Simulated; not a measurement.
## Al₃Cu₂: single-point calculation (part 2 of 2)

Continued. System: Al₃Cu₂ (disordered cell, 20 atoms in the cell). Method: DFT PBEsol, scalar-relativistic, plane waves, PAW, no spin polarisation; cutoff 420 eV, 4×3×3 k-mesh, Fermi–Dirac smearing of 0.1482 eV. It belongs to a series of runs on one base structure; here: last frame at 1720 K on a finer mesh.

Geometry of the input (Å; fractional positions):
```
6.8922  -0.1855  -0.0601
-0.1855  6.9739  0.0068
-0.0601  0.0068  7.0023
Al 0.5869  0.1536  0.8642
Al 0.2145  0.8881  0.5581
Al 0.9989  0.9847  0.9324
Al 0.5228  0.7366  0.3512
Al 0.9242  0.4896  0.9378
Al 0.6288  0.4644  0.6760
Al 0.8906  0.1124  0.5664
Al 0.6569  0.6849  0.9946
Al 0.2162  0.4079  0.4838
Al 0.1273  0.6086  0.2368
Al 0.4036  0.3583  0.0812
Al 0.2547  0.6318  0.8375
Cu 0.9082  0.8838  0.2890
Cu 0.8900  0.1929  0.1633
Cu 0.1965  0.0722  0.2731
Cu 0.8563  0.7988  0.6963
Cu 0.2053  0.2358  0.7916
Cu 0.4766  0.8239  0.7452
Cu 0.8087  0.5210  0.3308
Cu 0.5338  0.2465  0.3538
```

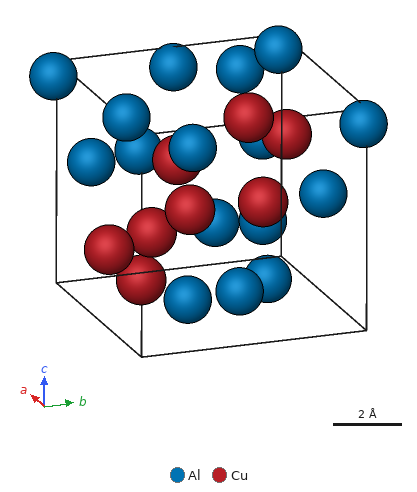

**Figure 1.** The structure (spheres-only view of the cell of the calculation, seen at an oblique angle). An atom can appear more than once, as a periodic image.

## Output, continued
```
  k-point 2: bands = ["-104.5710", "-104.2642", "-104.0333", "-103.9938", "-103.8496", "-103.7478", "-103.7306", "-103.6143", "-62.1915", "-62.1361", "-61.9333", "-61.8744", "-61.7910", "-61.6832", "-61.6131", "-61.5843", "-61.5596", "-61.5079", "-61.4876", "-61.4779", "-61.4564", "-61.3677", "-61.3399", "-61.3218", "-61.2974", "-61.2833", "-61.2641", "-61.2546", "-61.1911", "-61.1505", "-61.0982", "-61.0685", "-0.8964", "0.2303", "1.5070", "1.9615", "2.2640", "2.4081", "2.7346", "2.9915", "3.1835", "3.5114", "3.8633", "4.0299", "4.2620", "4.4136", "4.4350", "4.5325", "4.6177", "4.6979", "4.7378", "4.7754", "4.8844", "4.9354", "4.9635", "5.0410", "5.0721", "5.1350", "5.1673", "5.2165", "5.2657", "5.2927", "5.3191", "5.3919", "5.4323", "5.4662", "5.5131", "5.5429", "5.6062", "5.6673", "5.6990", "5.7425", "5.7927", "5.8261", "5.8860", "5.9274", "5.9712", "6.0378", "6.0697", "6.1505", "6.1887", "6.2521", "6.3154", "6.3512", "6.5089", "6.6136", "6.7857", "7.0141", "7.2342", "7.5545", "7.6729", "8.0197", "8.1423", "8.3157", "8.5640", "9.0446", "9.8067", "10.4080", "10.5761", "10.9263", "11.1041", "11.2997", "11.4791", "11.5048", "11.6515", "11.8887", "12.0245", "12.1036", "12.6821", "12.8597", "13.1289", "13.3833", "13.4978", "13.7554", "13.9173", "14.0780"]
  k-point 18: bands = ["-104.5710", "-104.2642", "-104.0333", "-103.9938", "-103.8496", "-103.7478", "-103.7306", "-103.6143", "-62.1915", "-62.1361", "-61.9333", "-61.8744", "-61.7910", "-61.6832", "-61.6131", "-61.5843", "-61.5596", "-61.5079", "-61.4876", "-61.4779", "-61.4564", "-61.3677", "-61.3399", "-61.3218", "-61.2974", "-61.2832", "-61.2643", "-61.2545", "-61.1911", "-61.1504", "-61.0983", "-61.0685", "0.0516", "0.1255", "0.8314", "1.2172", "1.5043", "1.7858", "2.2627", "2.8818", "3.9102", "4.0532", "4.1936", "4.2706", "4.3527", "4.4661", "4.5324", "4.5839", "4.6670", "4.7196", "4.7616", "4.7913", "4.8519", "4.9434", "5.0211", "5.0550", "5.0987", "5.1410", "5.1784", "5.1960", "5.2887", "5.3080", "5.3311", "5.3648", "5.3702", "5.4403", "5.4802", "5.5061", "5.6202", "5.6902", "5.7672", "5.8462", "5.8562", "5.9093", "5.9696", "6.0522", "6.1034", "6.1798", "6.2658", "6.2965", "6.3841", "6.4517", "6.5652", "6.6638", "6.8194", "7.1002", "7.2366", "7.3626", "7.5142", "7.6946", "7.9404", "8.2198", "8.3507", "8.6085", "8.7156", "8.9636", "9.2164", "9.3894", "9.6423", "9.7098", "10.0829", "10.3547", "10.5065", "10.8347", "11.2013", "11.3407", "11.6633", "11.9644", "12.0971", "12.4017", "12.7756", "13.0002", "13.4944", "13.5299", "13.7954", "14.0322"]
--- Löwdin populations: 20 sites ---
  site symbol       q [e]
     0     Al      3.2201
     1     Al      3.3069
     2     Al      3.3789
     3     Al      3.2005
     4     Al      3.1787
     5     Al      3.2368
     6     Al      3.3645
     7     Al      3.2603
     8     Al      3.2097
     9     Al      3.3147
    10     Al      3.2606
    11     Al      3.1854
    12     Cu     18.4589
    13     Cu     18.5245
    14     Cu     18.4845
    15     Cu     18.3835
    16     Cu     18.3947
    17     Cu     18.4096
    18     Cu     18.4490
    19     Cu     18.4901
  spilling = 0.006852 (of n_electrons = 188.000000)
```

## File populations.tsv
```
# site	symbol	l	j	q
# orbitals = lowdin
# n_electrons = 188.000000
# spilling = 0.006852
0	Al	0_3S	-	1.080032
0	Al	1_3P	-	2.140060
1	Al	0_3S	-	1.042157
1	Al	1_3P	-	2.264783
2	Al	0_3S	-	1.136777
2	Al	1_3P	-	2.242090
3	Al	0_3S	-	1.121512
3	Al	1_3P	-	2.078950
4	Al	0_3S	-	0.952306
4	Al	1_3P	-	2.226430
5	Al	0_3S	-	1.004784
5	Al	1_3P	-	2.232021
6	Al	0_3S	-	1.092304
6	Al	1_3P	-	2.272175
7	Al	0_3S	-	0.971681
7	Al	1_3P	-	2.288622
8	Al	0_3S	-	1.042441
8	Al	1_3P	-	2.167267
9	Al	0_3S	-	0.970527
9	Al	1_3P	-	2.344162
10	Al	0_3S	-	1.034221
10	Al	1_3P	-	2.226418
11	Al	0_3S	-	0.965580
11	Al	1_3P	-	2.219779
12	Cu	0_3S	-	1.989976
12	Cu	0_4S	-	0.735244
12	Cu	1_3P	-	5.996593
12	Cu	2_3D	-	9.737100
13	Cu	0_3S	-	1.990939
13	Cu	0_4S	-	0.779961
13	Cu	1_3P	-	5.996559
13	Cu	2_3D	-	9.757030
14	Cu	0_3S	-	1.990561
14	Cu	0_4S	-	0.745066
14	Cu	1_3P	-	5.996660
14	Cu	2_3D	-	9.752252
15	Cu	0_3S	-	1.987480
15	Cu	0_4S	-	0.680979
15	Cu	1_3P	-	5.995460
15	Cu	2_3D	-	9.719574
16	Cu	0_3S	-	1.987594
16	Cu	0_4S	-	0.692921
16	Cu	1_3P	-	5.995493
16	Cu	2_3D	-	9.718646
17	Cu	0_3S	-	1.981549
17	Cu	0_4S	-	0.708755
17	Cu	1_3P	-	5.993608
17	Cu	2_3D	-	9.725710
18	Cu	0_3S	-	1.989945
18	Cu	0_4S	-	0.722983
18	Cu	1_3P	-	5.996523
18	Cu	2_3D	-	9.739517
19	Cu	0_3S	-	1.990553
19	Cu	0_4S	-	0.745179
19	Cu	1_3P	-	5.995803
19	Cu	2_3D	-	9.758541
```

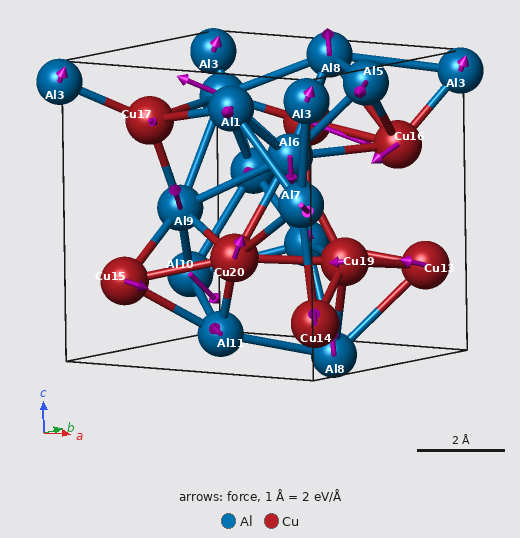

**Figure 2.** Forces on the atoms as pink arrows (ball-and-stick view of the cell of the calculation, seen at an oblique angle; atoms are numbered from 1 in the order of the input). The largest act on Cu18 (3.33 eV/Å); Al10 (2.53 eV/Å); Al12 (2.49 eV/Å); Al9 (2.23 eV/Å), among others. The geometry is not a stationary point of this energy.

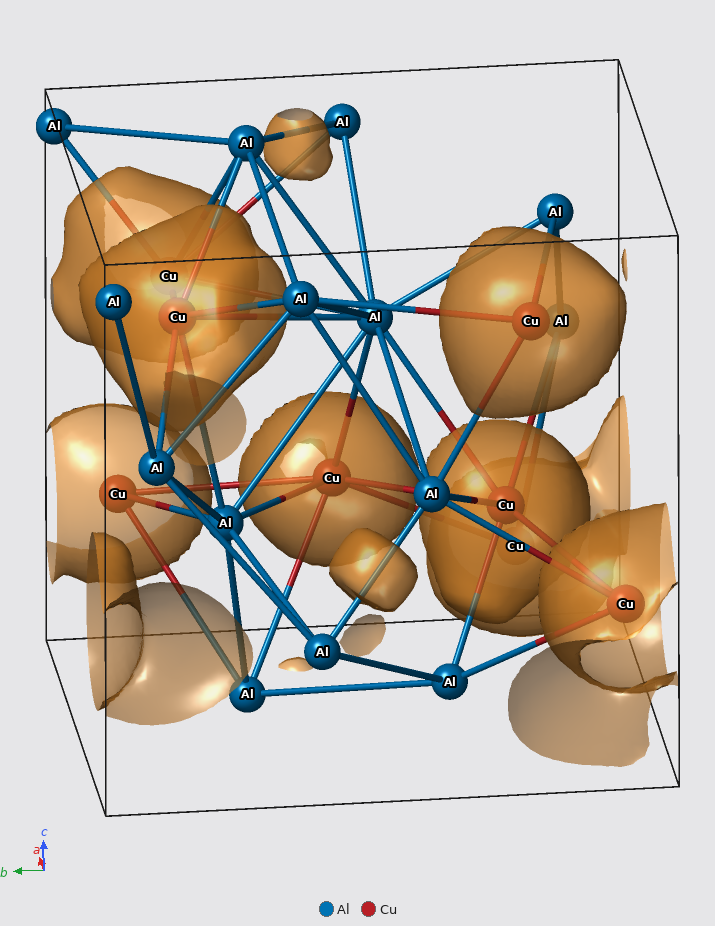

**Figure 3.** Isosurface of the valence electron density at 0.3 e/Å³ (orange), seen at an oblique angle. Sticks mark near contacts. The outline is the calculation cell. At this value the density breaks into separate islands; it holds about 75 % of the electrons treated as valence (semicore included). On the grid the lowest density along these lines, outside the cores, is 0.48 e/Å³ (Al–Cu, 2.09 Å), 0.36 e/Å³ (Al–Al, 2.32 Å), 0.41 e/Å³ (Cu–Cu, 2.33 Å) and 0.35 e/Å³ (Al–Cu, 2.25 Å). The plotted fields are those of the smooth pseudo-waves, so they aren't physical inside the PAW spheres.

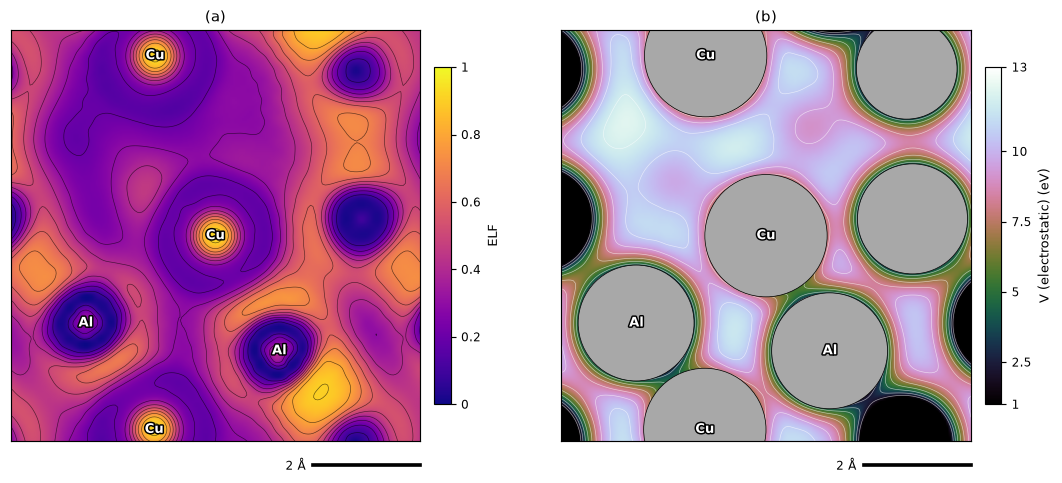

**Figure 4.** (a) electron localisation function; (b) electrostatic potential energy of an electron on the (100) plane of the calculation cell. Grey discs, where drawn, cover atomic cores. Atoms in the plane: Al and Cu. Al–Cu (2.38 Å): the ELF peaks at about 0.65 between the atoms. The strong features right at Cu lie inside the PAW spheres (semicore, d or f shells) and say nothing about bonding. Outside the cores the potential energy rises away from the atoms and is highest about 2.0 Å from the nearest atoms; outside the discs it spans about 10 eV, and its zero is arbitrary.

## Results in brief

- outcome: converged
- electrons treated: 188
- free energy: −58999.3237 eV
- Fermi energy: 8.814 eV
- gap on the k-point mesh: none (metallic)
- pressure: −2.13 GPa
- largest force (length of the vector): 3.329 eV/Å
- hardware: 2 threads of Intel Xeon @ 2.50GHz (Skylake/Cascade Lake), 189 GiB of memory available, shared host
- wall time: 1.7 min (CPU time 3.3 min)
- peak memory: 1.1 GiB
